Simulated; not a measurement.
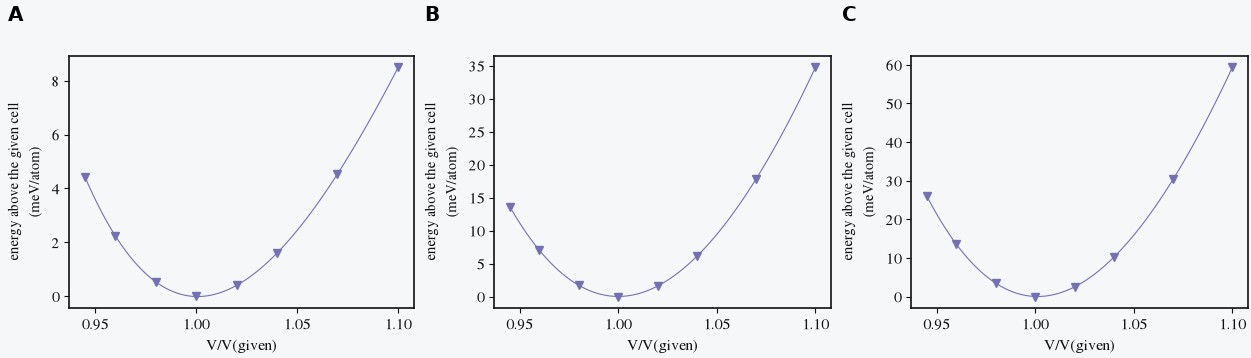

Each panel shows the energy above the given cell against V/V(given) for one of these solids: SbPt, F-43m (No. 216), 27.1 Å³/atom; SrO, P4/nmm (No. 129), 18.1 Å³/atom; YbSi₂, I4/mmm (No. 139), 18.9 Å³/atom.

How it was computed, with an electronic-structure code: plane-wave density functional theory, PAW datasets, Gaussian smearing 0.05 eV: equation of state, the given cell scaled in volume with shape and atoms relaxed at each volume (as far as symmetry leaves them free); third-order Birch-Murnaghan fit. Level: PBE, no spin polarisation.

Question: Match the panels to the solids.

Answer: A is SrO (energy above the given cell from 0.00 meV/atom to 8.50 meV/atom, V0 18.11 Å³/atom, B0 21 GPa); B is YbSi₂ (energy above the given cell from 0.00 meV/atom to 34.76 meV/atom, V0 18.89 Å³/atom, B0 69.5 GPa); C is SbPt (energy above the given cell from 0.00 meV/atom to 59.37 meV/atom, V0 27.18 Å³/atom, B0 86.8 GPa).

For SrO, limits of the calculation: the elastic constants find this structure unstable.

Time and hardware: 24 of the runs behind this (inputs of 2 to 4 atoms) took 3.6 to 54 s of wall time each (median 23 s), on 2 threads of Arm Neoverse V1 or Arm Neoverse V2. The hosts were shared, and the program was a development build.
